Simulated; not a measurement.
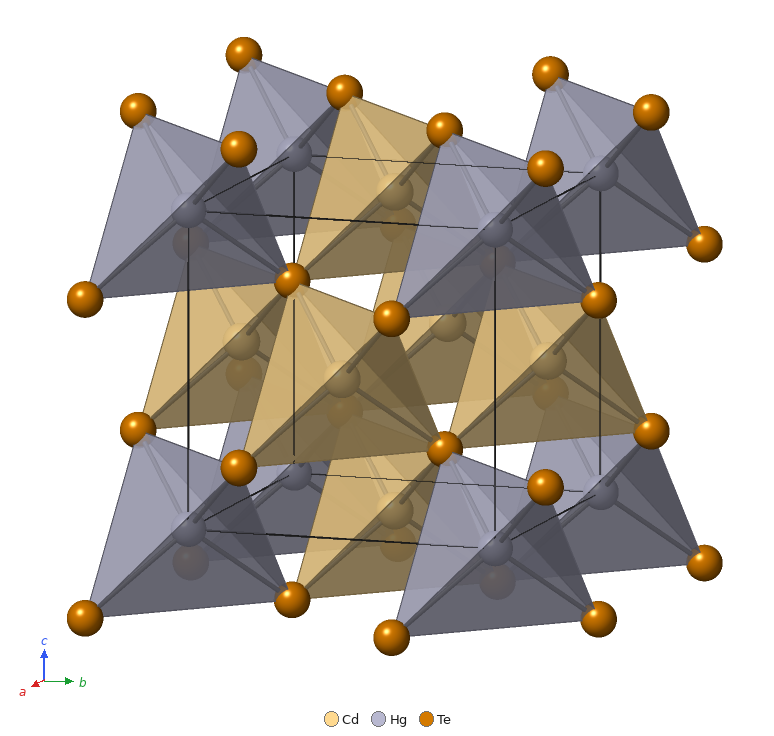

Crystal structure, polyhedral style, seen slightly off an axis. The frame is the conventional unit cell; atoms at its boundary are shown with their periodic copies. A few atoms beyond the faces are included. Cell: a = 6.63 Å, b = 6.63 Å, c = 6.63 Å, α = 90.00°, β = 90.00°, γ = 90.00°.

The initial geometry was a structure type filled with these elements by a generator (whether the compound takes this form wasn't checked). Earlier steps of the study, as a rule a relaxation of our own, may have changed the cell and positions, so they can lie some per cent off the listed ones. The program was used for an electronic-structure calculation on it.

**Characterise what is shown.**

The material is Cd3HgTe4. Its lattice is primitive cubic, its space group P-43m (No. 215). Cell content: 3 Cd, 1 Hg, 4 Te, that is 1 formula unit. The polyhedra are CdTe4 tetrahedra and HgTe4 tetrahedra; they share corners. Around each Cd lie four Te in a tetrahedral arrangement at about 2.9 Å. The neighbours of Hg are four Te in a tetrahedral arrangement at about 2.9 Å. About every Te there are three Cd and one Hg in a tetrahedral arrangement (about 2.9 Å to Cd, 2.9 Å to Hg). The bonds build a three-dimensional framework.

The calculation used DFT r2SCAN, scalar-relativistic, plane waves, PAW, with a cutoff energy of 500 eV, a 6×6×6 sampling of the Brillouin zone, Gaussian smearing of 0.01 eV, no spin polarisation.

**Is the electronic structure metallic or gapped?**

A semiconductor at this level, with a gap of 0.60 eV, direct.

**What charge does Bader's analysis assign to each element?**

Cd +0.62 e; Hg +0.22 e; Te -0.52 e.

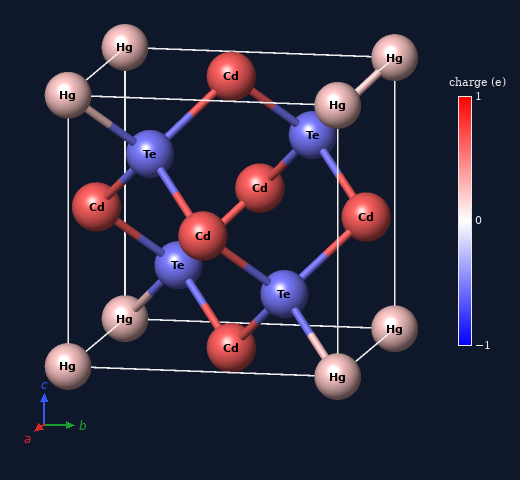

The atoms coloured by those charges. The run's cell of 8 atoms is drawn.

**Is the structure in equilibrium?**

No. The largest force is 0.02 eV/Å. The pressure is -1.2 GPa, so the cell would contract.

Run time: the r2SCAN single point behind this (8 atoms in its input) needed 50 s on 4 threads of AMD EPYC 9R45 (Zen 5), with a peak memory of 2.6 GiB. The command was `dft run input.yaml --threads 4 --pin off --max-ram 8192MiB --backend cpu --events-out ev --progress --plain --runs-dir out`. The host was shared, and the program was a development build.
